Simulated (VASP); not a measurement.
# Energy of PtTe along an even scaling of the cell

System: PtTe (P-6m2, 2 atoms in the cell).
Method: Kohn-Sham DFT of a periodic cell, PBE, VASP PAW PBE potentials, recommended, no spin polarisation (VASP 6.6.1).

The 7 runs differ only in the geometry, by an even scaling of the cell at fixed fractional positions. The structure was built on a prototype by a generator; it need not be a known phase.

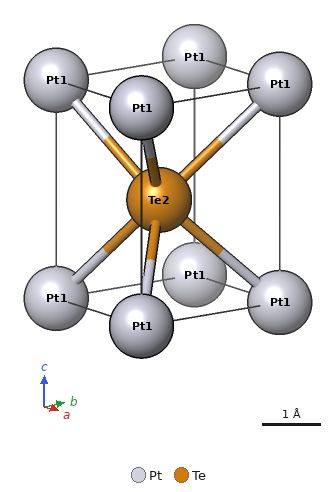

Figure 1. The structure of run 4 (ball-and-stick view of the cell of the calculation, seen slightly off an axis; atoms are numbered from 1 in the order of the input).

**INCAR of run 4**
```
SYSTEM = TePt
ALGO     = Normal         ! electronic algorithm
EDIFF    = 1E-7           ! SCF threshold, eV
ENCUT    = 520            ! plane-wave cutoff, eV
GGA      = PE             ! functional
ISIF     = 2              ! what is computed and relaxed
ISMEAR   = -1             ! smearing method
LASPH    = .True.         ! aspherical terms in the spheres
LCHARG   = .False.        ! write CHGCAR
LREAL    = .False.        ! projectors in reciprocal space
LWAVE    = .False.        ! write WAVECAR
NBANDS   = 15             ! bands
NELM     = 80             ! most SCF steps
PREC     = Accurate       ! precision mode
SIGMA    = 0.05           ! smearing width, eV
```

**KPOINTS of run 4**
```
k-points
0
Gamma
  8 8 7
  0 0 0
```

**POSCAR of run 4**
```
TePt
1.0
    3.9548758500      0.0000000000      0.0000000000
   -1.9774379300      3.4250229600      0.0000000000
    0.0000000000      0.0000000000      3.8597628900
Pt Te
1 1
Direct
    0.0000000000      0.0000000000      0.0000000000
    0.6666666667      0.3333333333      0.5000000000
```

Command:
```bash
cat potpaw_PBE.64/Pt/POTCAR potpaw_PBE.64/Te/POTCAR > POTCAR
mpirun -np 1 vasp_std > vasp.out
```

Lattice vectors (Å) and fractional positions of run 4:
```
   3.954876    0.000000    0.000000
  -1.977438    3.425023    0.000000
   0.000000    0.000000    3.859763
Pt  0.000000  0.000000  0.000000
Te  0.666667  0.333333  0.500000
```

Run 5 has the same physical settings and fractional positions; its lattice vectors (Å) are:
```
   3.981068    0.000000    0.000000
  -1.990534    3.447706    0.000000
   0.000000    0.000000    3.885325
```

**Results, with one run withheld**

```csv
run,volume per atom (Å³),"free energy per atom, from the lowest run given (meV)",pressure (GPa)
1,24.573,0.00,−8.47
2,25.096,29.63,−9.74
3,25.618,63.09,−10.82
4,26.141,99.82,−11.74
5,26.664,?,?
6,27.187,181.12,−13.16
7,27.710,224.86,−13.70
```

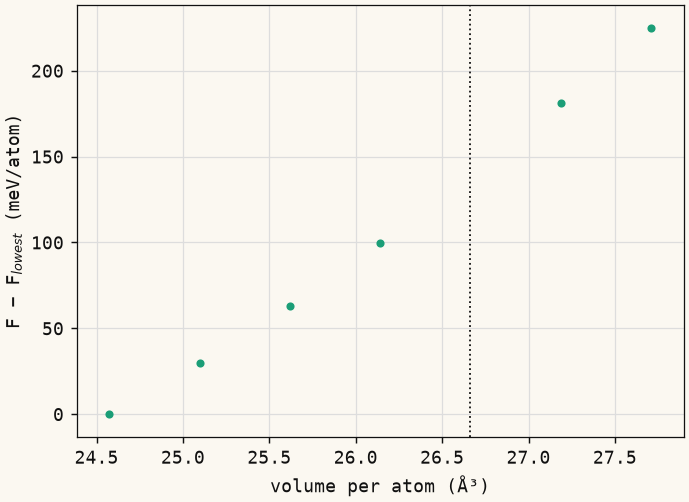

Figure 2. Free energy per atom of the runs given; the dotted line marks run 5.

Fit the runs given and predict run 5.

A cubic polynomial in V^(−2/3) (the Birch–Murnaghan form), fitted to the 6 runs given, misses them by at most 0.02 meV per atom. With x = V^(−2/3) − 0.11390 Å⁻², it reads F = 90.658 − 24580 x + 8.8393e+05 x² + 6.6574e+06 x³ (meV per atom). At run 5 it gives 139.32 meV per atom, and the run itself gives 139.31. The slope of the fit gives a pressure −dF/dV of −12.47 GPa there, and the run prints −12.52 GPa. The fit has no minimum inside this range.

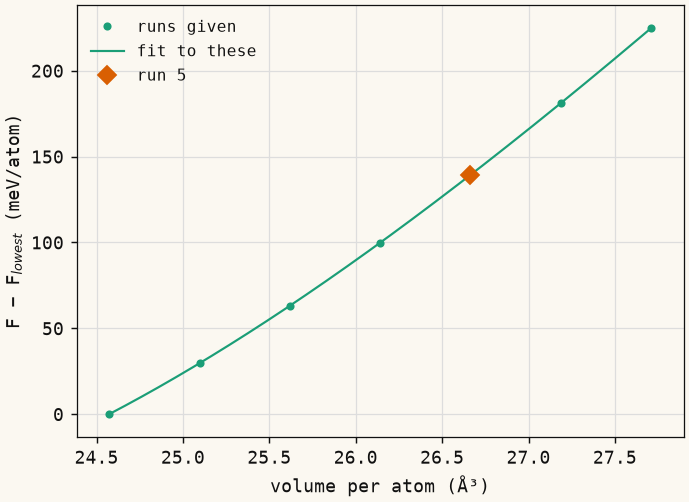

Figure 3. The fit and the withheld run.

**OSZICAR and lines of OUTCAR (run 5)**
```
N       E                     dE             d eps       ncg     rms          rms(c)
DAV:   1     0.683483558685E+02    0.68348E+02   -0.67295E+03  1208   0.914E+02
DAV:   2    -0.644074481882E+01   -0.74789E+02   -0.67253E+02  1466   0.171E+02
DAV:   3    -0.877351404709E+01   -0.23328E+01   -0.23036E+01  1508   0.309E+01
DAV:   4    -0.879820819314E+01   -0.24694E-01   -0.24691E-01  1530   0.355E+00
DAV:   5    -0.879868482856E+01   -0.47664E-03   -0.47663E-03  1606   0.465E-01    0.901E+00
DAV:   6    -0.869367222800E+01    0.10501E+00   -0.21557E-01  1368   0.389E+00    0.546E+00
DAV:   7    -0.867577879785E+01    0.17893E-01   -0.57973E-02  1291   0.198E+00    0.240E+00
DAV:   8    -0.866769831992E+01    0.80805E-02   -0.46770E-02  1361   0.185E+00    0.901E-01
DAV:   9    -0.866673962028E+01    0.95870E-03   -0.28401E-03  1305   0.382E-01    0.330E-01
DAV:  10    -0.866665599321E+01    0.83627E-04   -0.25116E-04  1585   0.134E-01    0.455E-02
DAV:  11    -0.866665864022E+01   -0.26470E-05   -0.77216E-06  1466   0.197E-02    0.121E-02
DAV:  12    -0.866665927712E+01   -0.63690E-06   -0.52758E-07  1606   0.552E-03    0.811E-03
DAV:  13    -0.866665959847E+01   -0.32135E-06   -0.92848E-08  1168   0.195E-03    0.189E-03
DAV:  14    -0.866665944191E+01    0.15656E-06   -0.84539E-09   852   0.748E-04    0.285E-04
DAV:  15    -0.866665944448E+01   -0.25766E-08   -0.10021E-09   768   0.232E-04
   1 F= -.86666594E+01 E0= -.86597565E+01  d E =-.138060E-01
[... from OUTCAR:]
  free energy    TOTEN  =        -8.66665944 eV
  energy without entropy =       -8.65285347  energy(sigma->0) =       -8.65975646
 E-fermi :   6.3932     XC(G=0): -10.2056     alpha+bet :-11.4201
  free  energy   TOTEN  =        -8.6666594445 eV
  energy  without entropy=       -8.6528534669  energy(sigma->0) =       -8.65975646
```

Notes: Spin–orbit coupling is left out, which matters for Pt.

Wall time of the runs with 2 atoms in the input: PBE equation of state (6 runs), 27 to 32 s each; PBE single point, 30 s. They ran on one MPI rank of Intel Xeon Platinum 8259CL (Skylake/Cascade Lake). Each time covers all that its run computed. The hosts were shared, so the times are rough.
